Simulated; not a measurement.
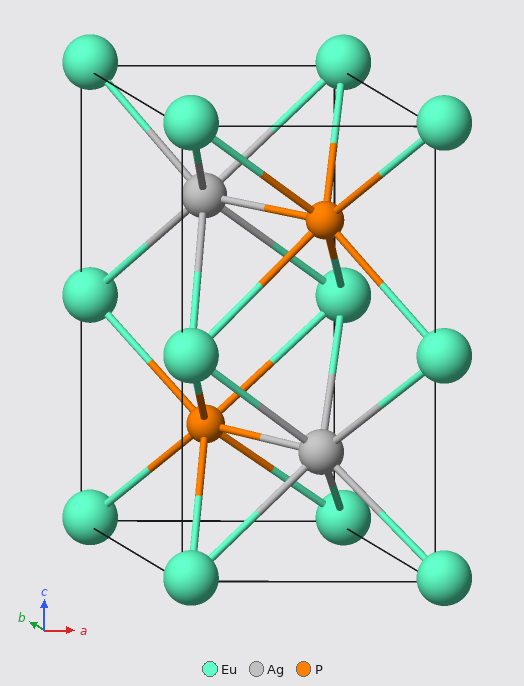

Drawn in the ball-and-stick manner and seen slightly off an axis. Thin lines show the unit cell, with boundary atoms drawn in all their periodic places. Cell: a = 4.36 Å, b = 4.33 Å, c = 8.10 Å, α = 90.02°, β = 88.74°, γ = 118.44°.

Origin: a known structure type with the cell strained and the atoms shaken on purpose; unrelaxed. It went into a calculation with the program.

> Characterise what is shown.

It has the composition EuAgP. The structure is triclinic, space group P1. It is a distorted form of a primitive hexagonal structure, space group P6_3/mmc (No. 194) within 0.45 Å: ZrBeSi type. It has 6 atoms to the cell (2 Eu, 2 Ag, 2 P). Each Eu atom is coordinated by six Ag and six P (about 3.0 to 3.4 Å to Ag, 3.0 to 3.3 Å to P). Around each Ag lie six Eu and three P (about 3.0 to 3.4 Å to Eu, 2.4 to 2.6 Å to P). The P atoms are each bonded to six Eu and three Ag (about 3.0 to 3.3 Å to Eu, 2.4 to 2.6 Å to Ag). The bonds build a three-dimensional framework.

Method used: unnamed code, DFT, PAW plane waves, PBE. It ran with a cutoff energy of 420 eV, k-points about 0.34 Å⁻¹ apart, Fermi-Dirac smearing of 0.1 eV, collinear spins.

> Which atoms carry magnetic moments in this run, and how do they order?

The state reached is ferromagnetic. Sizes: Eu 6.7 to 6.8 μB; net moment 14.0 μB in the run's cell of 6 atoms.

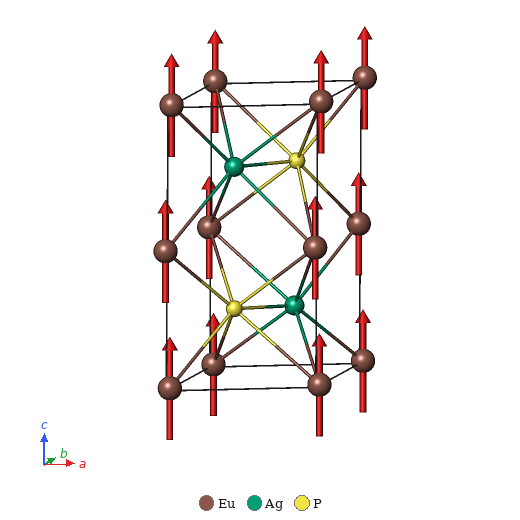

Site moments above 0.25 μB as arrows, small induced ones on non-metal atoms left out (red along the largest or up, blue against, purple across). The run's cell of 6 atoms is drawn in a reduced setting, so axes and origin can differ from the first picture.

> Classify it as metallic or gapped, with the value.

No gap: in this calculation bands cross the Fermi level.

> What are the atomic charges by Bader's partition?

Eu +1.36 e; Ag -0.28 e; P -1.08 e.

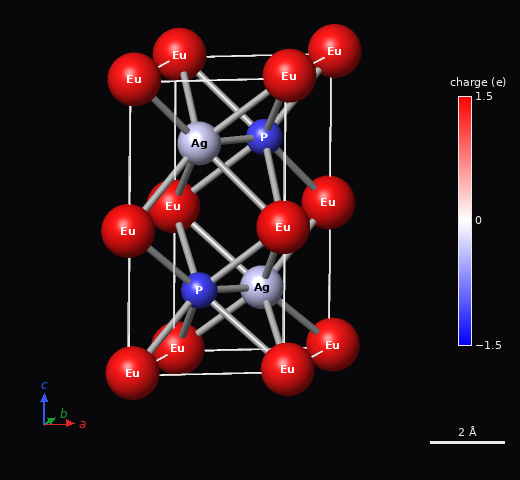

The atoms coloured by those charges. The run's cell of 6 atoms is drawn in a reduced setting, so axes and origin can differ from the first picture.

> Is the structure relaxed at this level of theory?

No. The largest force is 0.93 eV/Å. The pressure is 0.3 GPa. The stress isn't hydrostatic: its largest component is 1.6 GPa in size.

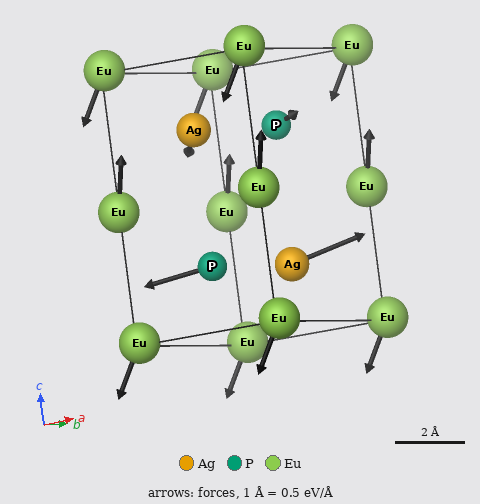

The forces as arrows. The run's cell of 6 atoms is drawn in a reduced setting, so axes and origin can differ from the first picture.

Time and hardware: the run behind this (6 atoms in its input) took 1.9 min of wall time on one thread (processor not recorded). The program was a development build.
